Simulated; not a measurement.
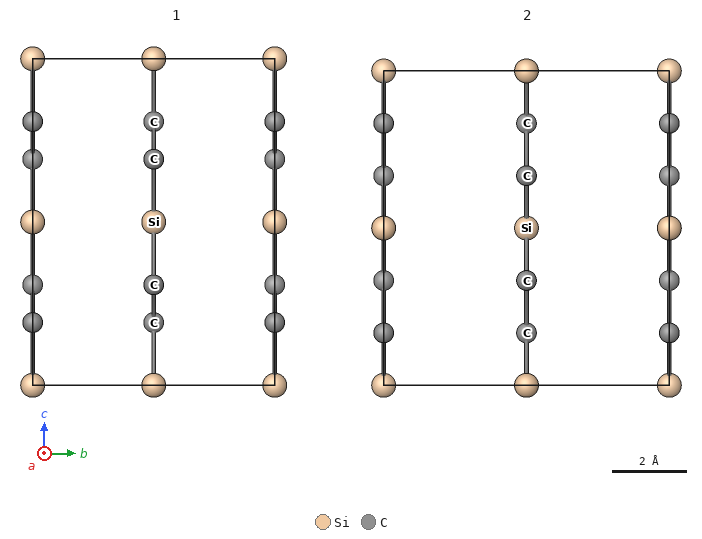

Two geometries of crystalline SiC2 (a generated structure, set up in Fmmm) (coarse preliminary run), drawn at one scale. One is the start of a relaxation, the other its converged end. A ball-and-stick model of the conventional cell (4 times the calculation's cell), seen along the a axis. Lengths and directions refer to the drawn axes.

Theory: DFT PBE, scalar-relativistic, plane waves, PAW. (plane-wave cutoff 420 eV; k-point mesh 4 × 4 × 4; occupations gaussian; smearing width 0.1 eV; no spin polarisation; cell and atoms relaxed; force threshold 0.04 eV/Å; at most 70 steps)

### Which geometry has the lower energy?

Structure 1 is the relaxed one. Over 8 accepted moves (11 points after the start) the energy falls by 1446 meV per atom. The largest force component goes from 22 to 0.012 eV/Å. Pressure: 36.66 GPa at the start and −0.10 GPa at the end. The line search rejected the trial steps at points 4, 9 of the run, counted from 0. The SCF was repeated once at an unchanged geometry on a basis and grid sized afresh for the cell, which shifted the energy by 0.3 meV per atom at most. The largest moves relative to the cell, 0.25 Å, are those of Si and C atoms. By element the largest moves are C 0.25 Å, Si 0.25 Å. The drawn cell changes as follows: a 4.930 → 4.988 Å (+1.2 %), b 7.759 → 6.575 Å (−15.3 %), c 8.538 → 8.868 Å (+3.9 %); the volume changes by −10.9 %. Some distances before and after: Si–Si 1.643 → 2.155 Å, Si–Si 3.286 → 2.833 Å, C–Si 1.643 → 1.837 Å, C–C 1.643 → 1.451 Å. Bond angles that change, for instance: C–Si–C 120.0° → 136.3°, C–C–C 120.0° → 135.1°, Si–C–C 120.0° → 111.8°. The space group stays Fmmm (No. 69).

Time and hardware: the PBE cell relaxation behind this (6 atoms in its input) needed 13 s of wall time on one thread of Intel Xeon 6975P-C (Granite Rapids), with a peak memory of 0.37 GiB. Launch command: `dft run input.yaml --threads 1 --pin off --max-ram 2560MiB --backend cpu --events-out ev --progress --plain --runs-dir out`. The host was shared with other jobs. The program was a development build.
